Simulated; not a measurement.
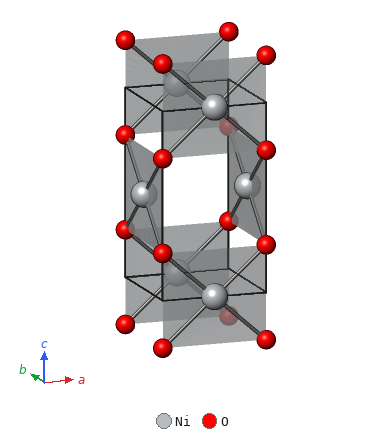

Shown here is a polyhedral view of the crystal, taken slightly off an axis. The parallelepiped is the conventional unit cell. Some atoms of the next cells are drawn as well. Cell: a = 2.83 Å, b = 2.83 Å, c = 5.01 Å, α = 90.00°, β = 90.00°, γ = 90.00°.

The structure comes from a random cell made by a generator, so it need not be a real form of the compound. Earlier steps of the study may have refined or changed the cell and positions. It went into a calculation with the program.

> What is this?

It has the composition NiO. Space group P4_2/mmc (No. 131), lattice primitive tetragonal. It has 4 atoms to the cell (2 Ni, 2 O). The polyhedra are NiO4 squares; they share corners and edges. Each Ni has four O in a distorted square planar arrangement at about 1.9 Å. The neighbours of O are four Ni in a distorted tetrahedral arrangement at about 1.9 Å. The bonds build a three-dimensional framework.

Setup: DFT r2SCAN, scalar-relativistic, plane waves, PAW; plane-wave cutoff 500 eV, the zone sampled with 16×16×10 points, Gaussian smearing of 0.1 eV, no spin polarisation (a spin-restricted run, not always the ground state).

> Is the electronic structure metallic or gapped?

No gap: in this calculation bands cross the Fermi level.

> What are the atomic charges by Bader's partition?

Ni +1.03 e; O -1.03 e.

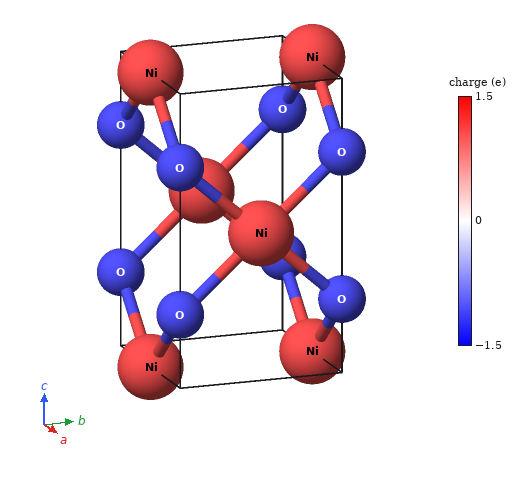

The atoms coloured by those charges. The run's cell of 4 atoms is drawn.

> Do the forces and the stress vanish for this geometry?

No. All forces vanish to within 0.01 eV/Å. The pressure is -7.8 GPa, so the cell would contract.

Run time: the r2SCAN single point behind this (4 atoms in its input) took 2 min on one thread of Intel Xeon at 2.7 GHz, with a peak memory of 0.83 GiB. Command: `dft run input.yaml --threads 1 --pin off --max-ram 2560MiB --backend cpu --events-out ev --progress --plain --runs-dir out`. The host was shared, and the program was a development build.
